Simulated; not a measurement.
Geometry relaxation of Ti12H (part 2 of 2)

The same run, continued: Ti12H (defect cell, 13 atoms in the cell); DFT PBE, scalar-relativistic, plane waves, PAW, no spin polarisation; cutoff 420 eV, 4×3×5 k-mesh, Fermi–Dirac smearing of 0.15 eV. It belongs to a series of runs on one base structure; here: end point A relaxed.

Geometry of the input (Å; fractional positions):
```
5.9000  0.0000  0.0000
-4.4250  7.6643  0.0000
0.0000  0.0000  4.6846
Ti 0.0000  0.0000  0.0000
Ti 0.1667  0.2222  0.5000
Ti -0.0000  0.3333  0.0000
Ti 0.1667  0.5556  0.5000
Ti 0.0000  0.6667  0.0000
Ti 0.1667  0.8889  0.5000
Ti 0.5000  0.0000  0.0000
Ti 0.6667  0.2222  0.5000
Ti 0.5000  0.3333  0.0000
Ti 0.6667  0.5556  0.5000
Ti 0.5000  0.6667  0.0000
Ti 0.6667  0.8889  0.5000
H  0.3325  0.7768  0.7405
```

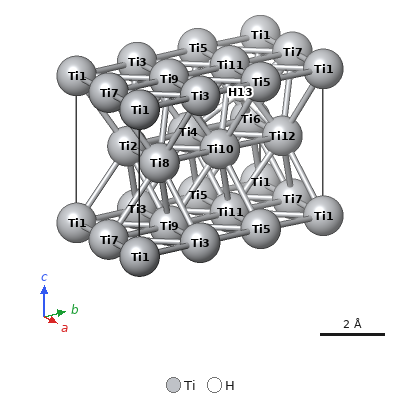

*The geometry at step 3 of the log (ball-and-stick view of the cell of the calculation, seen slightly off an axis; atoms are numbered from 1 in the order of the input).*

**Output, continued**
```
  k-point 1: bands = ["-43.5854", "-43.5243", "-43.5000", "-43.4997", "-43.4948", "-43.4804", "-43.4684", "-43.4498", "-43.4390", "-43.4307", "-43.4201", "-43.4170", "-20.1140", "-20.0798", "-20.0324", "-20.0278", "-20.0155", "-20.0098", "-19.9703", "-19.9432", "-19.9334", "-19.8857", "-19.8752", "-19.8265", "-19.8188", "-19.8126", "-19.8004", "-19.7919", "-19.7432", "-19.7169", "-19.6937", "-19.6795", "-19.6699", "-19.6576", "-19.6509", "-19.6307", "-19.6047", "-19.5936", "-19.5842", "-19.5730", "-19.5705", "-19.5608", "-19.5532", "-19.5407", "-19.5399", "-19.5371", "-19.4832", "-19.4813", "6.0336", "8.1852", "9.7375", "10.0890", "10.3972", "10.6448", "10.8294", "10.9730", "11.2155", "11.3816", "11.4682", "11.5213", "11.7873", "11.8413", "11.8662", "11.8826", "11.9383", "12.2099", "12.3236", "12.3893", "12.6077", "12.6828", "13.2925", "13.4049", "13.4963", "13.6451", "13.6511", "13.7200", "13.7597", "13.8624", "13.8660", "13.9193", "13.9344", "14.0740", "14.1055", "14.1193", "14.1548", "14.2164", "14.2666", "14.3138", "14.3476", "14.3705"]
  k-point 2: bands = ["-43.5554", "-43.5206", "-43.5077", "-43.4954", "-43.4900", "-43.4780", "-43.4724", "-43.4515", "-43.4418", "-43.4383", "-43.4302", "-43.4288", "-20.1068", "-20.0705", "-20.0544", "-20.0404", "-20.0263", "-20.0194", "-20.0121", "-20.0058", "-19.9656", "-19.9588", "-19.9371", "-19.7715", "-19.7638", "-19.7389", "-19.7225", "-19.7116", "-19.7089", "-19.6952", "-19.6834", "-19.6526", "-19.6513", "-19.6371", "-19.6287", "-19.6263", "-19.6147", "-19.6112", "-19.6087", "-19.5917", "-19.5870", "-19.5795", "-19.5747", "-19.5681", "-19.5339", "-19.5329", "-19.5058", "-19.5051", "6.3082", "8.6507", "9.6332", "10.1887", "10.3995", "10.6264", "10.8267", "10.8664", "10.9360", "10.9407", "11.1581", "11.2423", "12.2412", "12.2612", "12.2921", "12.3209", "12.3411", "12.4552", "12.6597", "12.6938", "12.7242", "12.7535", "13.0168", "13.1700", "13.2115", "13.3635", "13.4937", "13.5355", "13.5652", "13.6306", "13.8113", "13.8285", "13.8714", "13.9943", "14.0003", "14.0441", "14.1503", "14.4916", "14.5232", "14.5601", "14.6059", "14.6708"]
  k-point 30: bands = ["-43.5516", "-43.5434", "-43.5185", "-43.4999", "-43.4843", "-43.4769", "-43.4730", "-43.4582", "-43.4335", "-43.4266", "-43.4247", "-43.4195", "-20.0502", "-20.0391", "-20.0110", "-19.9967", "-19.9829", "-19.9773", "-19.9488", "-19.9378", "-19.9235", "-19.8689", "-19.8370", "-19.7987", "-19.7888", "-19.7828", "-19.7676", "-19.7625", "-19.7492", "-19.7392", "-19.7286", "-19.7225", "-19.7025", "-19.6850", "-19.6739", "-19.6449", "-19.6365", "-19.6308", "-19.6198", "-19.6101", "-19.5949", "-19.5827", "-19.5767", "-19.5500", "-19.5369", "-19.5306", "-19.5238", "-19.5097", "6.3034", "8.6559", "9.1855", "9.9816", "10.5696", "10.8776", "11.2792", "11.3309", "11.4577", "11.5654", "11.5734", "11.6210", "11.8080", "11.9526", "12.0196", "12.0481", "12.1415", "12.2203", "12.2711", "12.2921", "12.3250", "12.5511", "12.8761", "12.9630", "13.3099", "13.3712", "13.4658", "13.4952", "13.5753", "13.6574", "13.7055", "13.7882", "13.8439", "13.9959", "14.0574", "14.1380", "14.1453", "14.1890", "14.2104", "14.2599", "14.3372", "14.4667"]
--- Relaxed structure (4 steps of the walk, 4 accepted, 0 SCFs on fresh bases) ---
  F+E_penalty+E_count = -30012.88900266 eV   max|allowed force component| = 1.896e-2 eV/Å
  atoms:
    - { symbol: Ti, position: [0.0011896635591198176, 0.0016025825218118526, -0.001789813257596362] }
    - { symbol: Ti, position: [0.165870188211016, 0.22164858108017163, 0.49618054670023226] }
    - { symbol: Ti, position: [-0.0018075286065228069, 0.3317851263301089, 0.00013352340549592127] }
    - { symbol: Ti, position: [0.16407947089946853, 0.5518135619044017, 0.4998991449240612] }
    - { symbol: Ti, position: [-0.007589205204704852, 0.6639240635882102, 0.0013320662402410862] }
    - { symbol: Ti, position: [0.16369515966691417, 0.8912217729811345, 0.49784948508938726] }
    - { symbol: Ti, position: [0.502954042357898, 0.004184233208305755, -0.0009074044935381082] }
    - { symbol: Ti, position: [0.6682749436092337, 0.22368039001164136, 0.49837665304876294] }
    - { symbol: Ti, position: [0.5007808148155151, 0.3337774928091283, 0.002300991043556941] }
    - { symbol: Ti, position: [0.6652145758821405, 0.5537160911949986, 0.5001509429631584] }
    - { symbol: Ti, position: [0.5034368153324941, 0.6640142469415016, 0.0010555685229854527] }
    - { symbol: Ti, position: [0.6732371279591569, 0.8912446713055229, 0.49755892598544993] }
    - { symbol: H, position: [0.3331178315182712, 0.7775594861230637, 0.7483197698278036] }
```

**Trajectory as extended XYZ (Å, eV, eV/Å), 4 frames, from step=1 to step=4**
```
13
Lattice="5.9000 0.0000 0.0000 -4.4250 7.6643 0.0000 0.0000 0.0000 4.6846" Properties=species:S:1:pos:R:3:forces:R:3 step=1 energy=-30012.84827
Ti    0.0000    0.0000    0.0000   -0.0063   0.0114   0.0111
Ti    0.0000    1.7032    2.3423   -0.0136  -0.0224  -0.0818
Ti   -1.4750    2.5548    0.0000   -0.0224  -0.0345   0.0358
Ti   -1.4750    4.2580    2.3423   -0.0050  -0.3239  -0.0797
Ti   -2.9500    5.1095    0.0000   -0.2943  -0.1678   0.0612
Ti   -2.9500    6.8127    2.3423   -0.2977   0.1675  -0.0972
Ti    2.9500    0.0000    0.0000    0.0055   0.2982   0.0284
Ti    2.9500    1.7032    2.3423    0.0176   0.0323  -0.0429
Ti    1.4750    2.5548    0.0000    0.0181   0.0284   0.0852
Ti    1.4750    4.2580    2.3423    0.0049  -0.0208  -0.0277
Ti    0.0000    5.1095    0.0000    0.2908  -0.1609   0.0546
Ti    0.0000    6.8127    2.3423    0.2991   0.1716  -0.1027
H    -1.4760    5.9539    3.4688    0.0032   0.0209   0.1557
13
Lattice="5.9000 0.0000 0.0000 -4.4250 7.6643 0.0000 0.0000 0.0000 4.6846" Properties=species:S:1:pos:R:3:forces:R:3 step=2 energy=-30012.85981
Ti   -0.0010    0.0145   -0.0108    0.0102   0.0485   0.0098
Ti   -0.0007    1.7031    2.3193   -0.0139  -0.0468   0.0059
Ti   -1.4772    2.5421    0.0013   -0.0051  -0.0163   0.0000
Ti   -1.4754    4.1988    2.3427    0.0185   0.2751   0.0222
Ti   -3.0108    5.0690    0.0084    0.2986   0.1370  -0.0251
Ti   -2.9998    6.8451    2.3302    0.2311  -0.1051   0.0166
Ti    2.9507    0.0726   -0.0051   -0.0140  -0.3508  -0.0310
Ti    2.9520    1.7185    2.3320    0.0100   0.0182   0.0126
Ti    1.4754    2.5534    0.0151    0.0094   0.0325  -0.0192
Ti    1.4753    4.2375    2.3422   -0.0126  -0.0266   0.0204
Ti    0.0601    5.0702    0.0066   -0.3018   0.1387  -0.0236
Ti    0.0505    6.8460    2.3283   -0.2306  -0.1102   0.0195
H    -1.4752    5.9595    3.5123    0.0002   0.0058  -0.0082
13
Lattice="5.9000 0.0000 0.0000 -4.4250 7.6643 0.0000 0.0000 0.0000 4.6846" Properties=species:S:1:pos:R:3:forces:R:3 step=3 energy=-30012.88900
Ti   -0.0001    0.0123   -0.0084    0.0043   0.0002   0.0050
Ti   -0.0022    1.6988    2.3244    0.0066   0.0015  -0.0156
Ti   -1.4788    2.5429    0.0006    0.0103   0.0115   0.0090
Ti   -1.4737    4.2293    2.3418    0.0036  -0.0150  -0.0134
Ti   -2.9826    5.0885    0.0062    0.0124  -0.0024   0.0115
Ti   -2.9779    6.8306    2.3322   -0.0147   0.0108  -0.0187
Ti    2.9489    0.0321   -0.0043   -0.0044  -0.0114   0.0027
Ti    2.9530    1.7144    2.3347   -0.0051  -0.0074  -0.0052
Ti    1.4776    2.5582    0.0108   -0.0118  -0.0029   0.0130
Ti    1.4746    4.2439    2.3430   -0.0031   0.0012   0.0036
Ti    0.0320    5.0892    0.0049   -0.0134  -0.0031   0.0107
Ti    0.0283    6.8308    2.3309    0.0147   0.0122  -0.0190
H    -1.4753    5.9595    3.5056    0.0007   0.0049   0.0164
13
Lattice="5.9000 0.0000 0.0000 -4.4250 7.6643 0.0000 0.0000 0.0000 4.6846" Properties=species:S:1:pos:R:3:forces:R:3 step=4 energy=-30012.88900
Ti   -0.0001    0.0123   -0.0084    0.0043   0.0002   0.0050
Ti   -0.0022    1.6988    2.3244    0.0067   0.0016  -0.0156
Ti   -1.4788    2.5429    0.0006    0.0104   0.0116   0.0090
Ti   -1.4737    4.2293    2.3418    0.0037  -0.0151  -0.0134
Ti   -2.9826    5.0885    0.0062    0.0125  -0.0024   0.0115
Ti   -2.9779    6.8306    2.3322   -0.0147   0.0108  -0.0186
Ti    2.9489    0.0321   -0.0043   -0.0045  -0.0114   0.0026
Ti    2.9530    1.7144    2.3347   -0.0052  -0.0075  -0.0052
Ti    1.4776    2.5582    0.0108   -0.0119  -0.0030   0.0130
Ti    1.4746    4.2439    2.3430   -0.0032   0.0012   0.0036
Ti    0.0320    5.0892    0.0049   -0.0134  -0.0031   0.0106
Ti    0.0283    6.8308    2.3309    0.0146   0.0122  -0.0190
H    -1.4753    5.9595    3.5056    0.0007   0.0049   0.0164
```

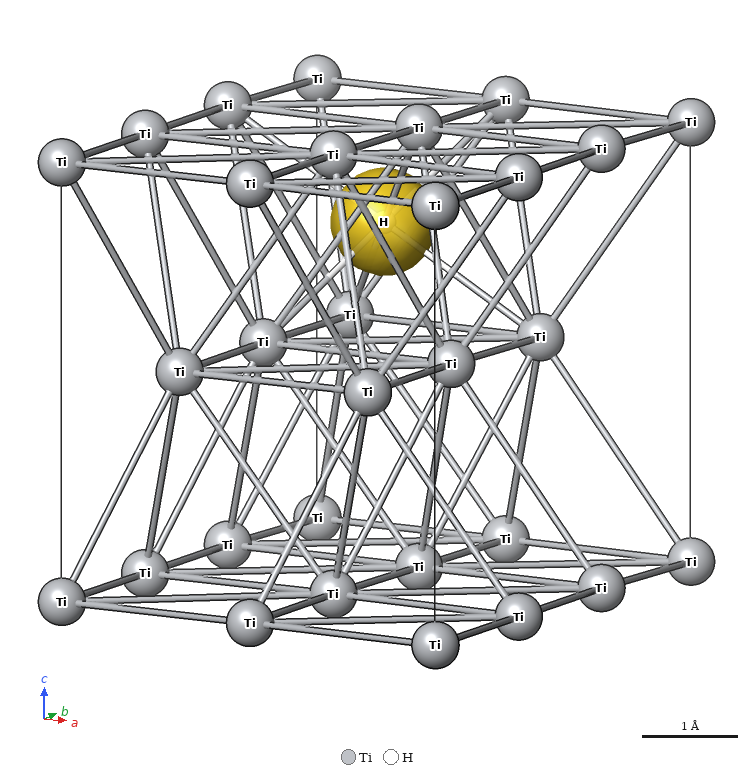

*Isosurface of the ELF at 0.85 (yellow), seen slightly off an axis. Core shells and regions of very low density are left out. Sticks mark near contacts. The outline is the calculation cell.*

The ELF exceeds this value in one region around a hydrogen nucleus, counted in one cell of 13 atoms.  Values along some short contacts: Ti–H (2.09 Å): the ELF climbs to about 1 towards the hydrogen, as it does in any bond to H. Ti–Ti (2.87 Å): the ELF is about 0.20 at the midpoint (no shared electron pair). The fields are those of the smooth PAW valence density.

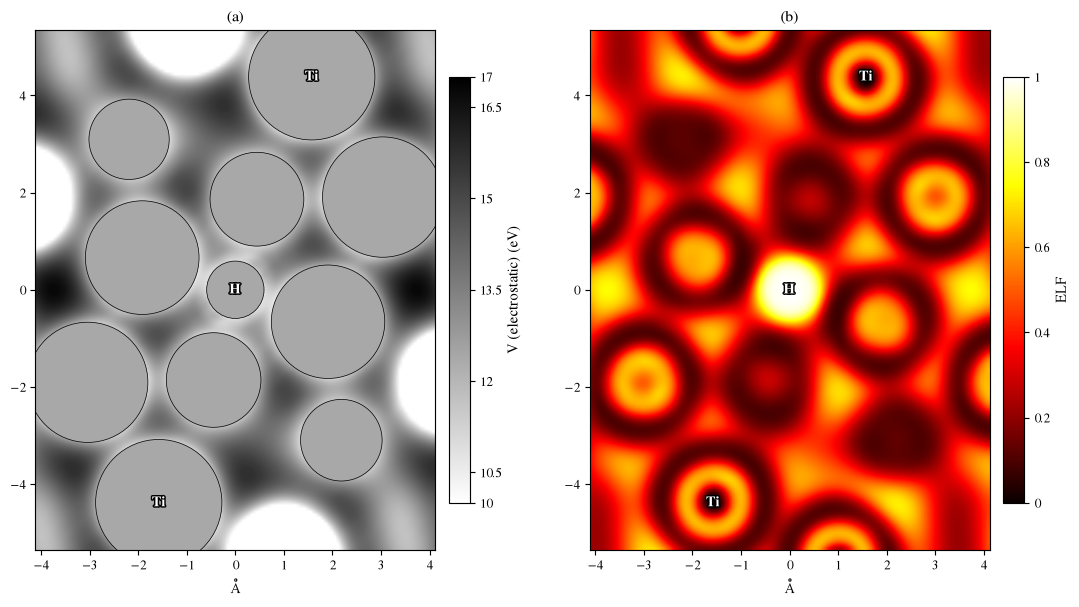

*(a) electrostatic potential energy of an electron; (b) ELF on the (111) plane of the calculation cell. Grey discs, where drawn, cover atomic cores.*

The section cuts through Ti and H sites.  The strong features right at Ti lie inside the PAW spheres (semicore, d or f shells) and say nothing about bonding. Outside the cores the potential energy rises away from the atoms and is highest about 2.0 Å from the nearest atoms; outside the discs it spans about 6 eV, and its zero is arbitrary.

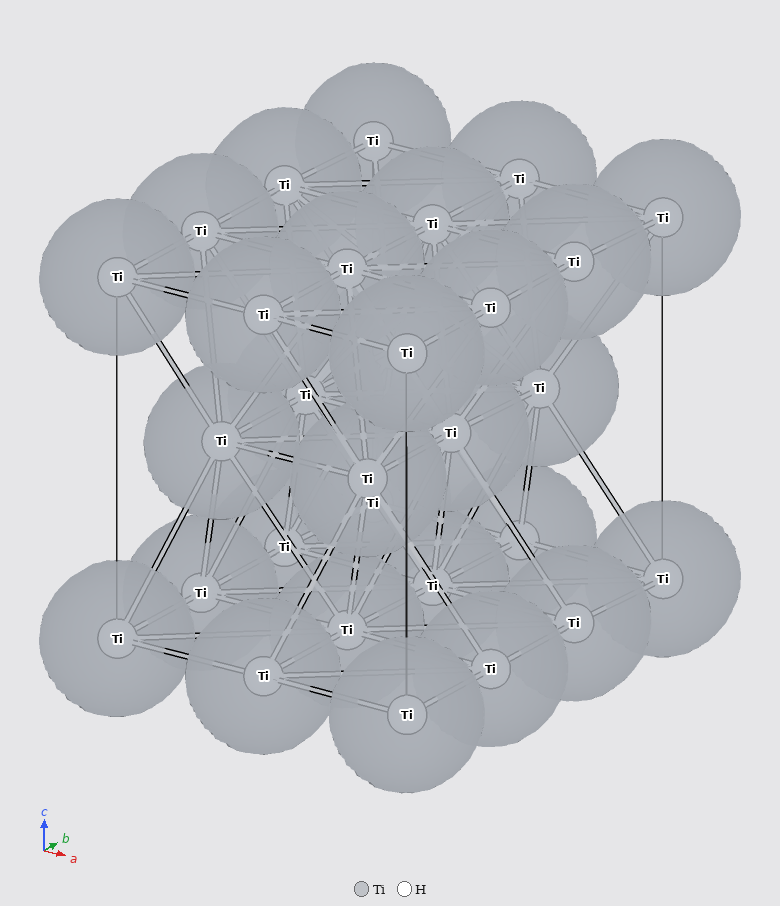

*Isosurface of the valence pseudo-density at 0.4 e/Å³ (grey), seen slightly off an axis. Sticks mark near contacts. The outline is the calculation cell.*

At this value the density breaks into separate islands; it holds about 75 % of the electrons treated as valence (semicore included). It is pinched off along the Ti–H (2.09 Å), Ti–Ti (2.87 Å), Ti–Ti (2.91 Å) and Ti–Ti (2.96 Å) contacts. On the grid the lowest density along these lines, outside the cores, is 0.26 e/Å³ (Ti–H, 2.09 Å), 0.19 e/Å³ (Ti–Ti, 2.87 Å), 0.19 e/Å³ (Ti–Ti, 2.91 Å) and 0.18 e/Å³ (Ti–Ti, 2.96 Å).

**Results in brief**

```json
{"quantity": "outcome", "value": "converged"}
{"quantity": "electrons treated", "value": "145"}
{"quantity": "free energy", "value": "−30012.8890 eV"}
{"quantity": "Fermi energy", "value": "13.191 eV"}
{"quantity": "final volume", "value": "211.84 Å³"}
{"quantity": "largest force (length of the vector) at the end", "value": "0.027 eV/Å"}
{"quantity": "hardware", "value": "4 threads of INTEL XEON PLATINUM @ 2.10GHz (Emerald Rapids), 24 GiB of memory available, shared host"}
{"quantity": "wall time", "value": "32 s (CPU time 2.1 min)"}
{"quantity": "peak memory", "value": "1.2 GiB"}
```
